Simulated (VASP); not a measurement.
System: zincblende SiC, space group F-43m, 2 atoms in the primitive cell, relaxed with r2SCAN; cubic a = 4.356 Å. Starting point: PBE, VASP PAW GW set, no spin polarisation, no spin-orbit coupling, 6×6×6 k mesh, 500 eV cutoff, Gaussian smearing of 0.01 eV (VASP). Many-body step: G0W0 with empty bands 61, screening cutoff 120 eV and frequency points 64.

In PBE the smallest gap over these k points is 1.35 eV, with direct gaps of 4.54 eV at X, 6.24 eV at Γ and 6.49 eV at L.

### What does G0W0 give?

Over the k points that were corrected, the smallest gap goes from 1.35 eV in PBE (Γ to X) to 2.11 eV in G0W0 (Γ to X), a change of +0.76 eV (+56 %). Counted from the valence top, the lowest empty level moves by +0.76 eV at X, +1.09 eV at Γ and +1.07 eV at L; over the 16 points that were corrected the shifts run from +0.76 to +1.13 eV: a spread of 0.37 eV on a mean of 0.97 eV, so one scissor shift doesn't describe this level. The top filled level also moves against the valence top, by −0.30 eV at (−0.33, 0.50, 0.17). The quasiparticle weight (renormalisation factor) lies between 0.76 and 0.81 for the top filled and first empty levels.

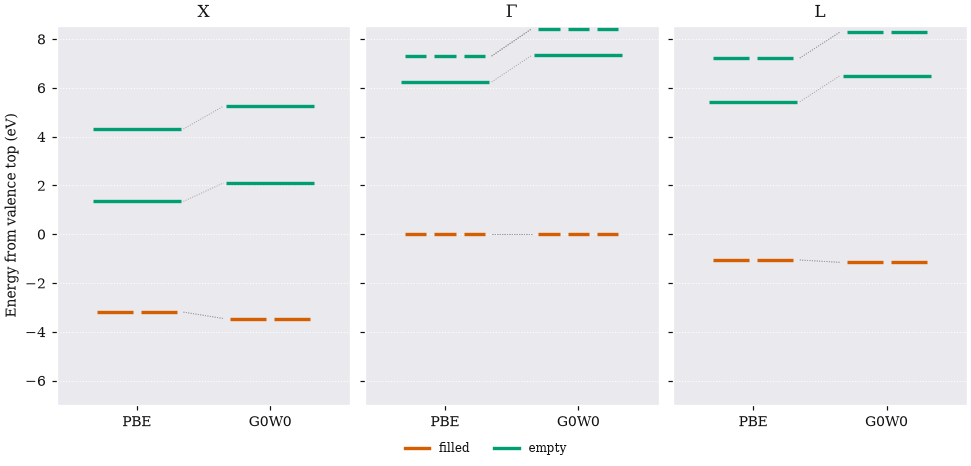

Levels at X, Γ and L in PBE and in G0W0, each set counted from its own valence top.

| k point | PBE direct gap (eV) | G0W0 direct gap (eV) |
| --- | --- | --- |
| X | 4.54 | 5.56 |
| Γ | 6.24 | 7.33 |
| L | 6.49 | 7.65 |

The k mesh is thin for GW. Bands, cutoffs and mesh are finite, so these values aren't at the basis limit.
